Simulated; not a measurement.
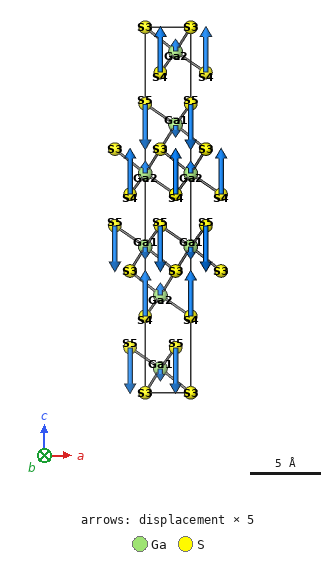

This is a relaxation of solid Ga$_{2}$S$_{3}$ (built on the tetradymite_166 type) (coarse preliminary run). The starting structure is drawn; blue arrows show the displacements (the part carried along by the change of the cell is left out), 5 times their true length.

The picture is a ball-and-stick view of the conventional cell (3 times the calculation's cell), seen along the b axis. Lengths and directions refer to the drawn axes.

Case: tetradymite type (R-3m, No. 166).

The calculation used DFT PBE, scalar-relativistic, plane waves, PAW.

Input file:
```yaml
crystal:
  lattice:
    - [1.9007003916, 1.0973698827, 8.810710456]
    - [-1.9007003916, 1.0973698827, 8.810710456]
    - [0.0, -2.1947397654, 8.810710456]
  atoms:
    - { symbol: Ga, position: [0.4, 0.4, 0.4] }
    - { symbol: Ga, position: [0.6, 0.6, 0.6] }
    - { symbol: S, position: [0.0, 0.0, 0.0] }
    - { symbol: S, position: [0.2095, 0.2095, 0.2095] }
    - { symbol: S, position: [0.7905, 0.7905, 0.7905] }
basis:
  ecutwfc: 420
kpoints:
  mp_grid: { grid: [6, 6, 6] }
hamiltonian:
  xc: pbe
scf:
  occupations: { method: gaussian, width: 0.1 }
  lower_state_search: "off"
output:
  forces: true
  stress: true
  eigenvalues: true
relax:
  adjacent_minimum: "off"
  f_tol: 0.04
  max_steps: 70
  cell: { stress_tol: 0.4 }
```

Command:
```bash
dft run input.yaml --threads 1 --pin off --max-ram 2560MiB --backend cpu --events-out ev --progress --plain --runs-dir out
```

Describe the change and its energy.

Answer. The largest moves relative to the cell, 0.68 Å, are those of S4 and S5. S5 goes along −c. By element the largest moves are S 0.68 Å, Ga 0.19 Å. The drawn cell changes as follows: a = b 3.801 → 3.571 Å (−6.1 %), c 26.432 → 28.521 Å (+7.9 %); the volume changes by −4.8 %. Some distances before and after: Ga1–S5 2.665 → 2.358 Å, Ga1–S3 2.815 → 2.678 Å. Among the angles between lasting bonds that change: Ga2–S4–Ga2 91.0° → 98.4°, S4–Ga2–S4 91.0° → 98.4°, S3–Ga2–S4 175.8° → 169.4°. The space group stays R-3m (No. 166). After 7 accepted moves (8 points after the start) the energy has fallen by 352 meV per atom. The largest force component goes from 2.4 to 0.013 eV/Å. The pressure goes from −11.18 to 0.13 GPa. The SCF was repeated once at an unchanged geometry on a basis and grid sized afresh for the cell, which shifted the energy by 0.1 meV per atom at most.

Limits of the set-up: without a dispersion correction the spacing of layers or molecules that only dispersion holds together is unreliable.

Timing: the PBE cell relaxation behind this (5 atoms in its input) needed 58 s of wall time on one thread of Arm Neoverse V2, with a peak memory of 0.4 GiB. The host was shared, so the time is rough. The program was a development build.
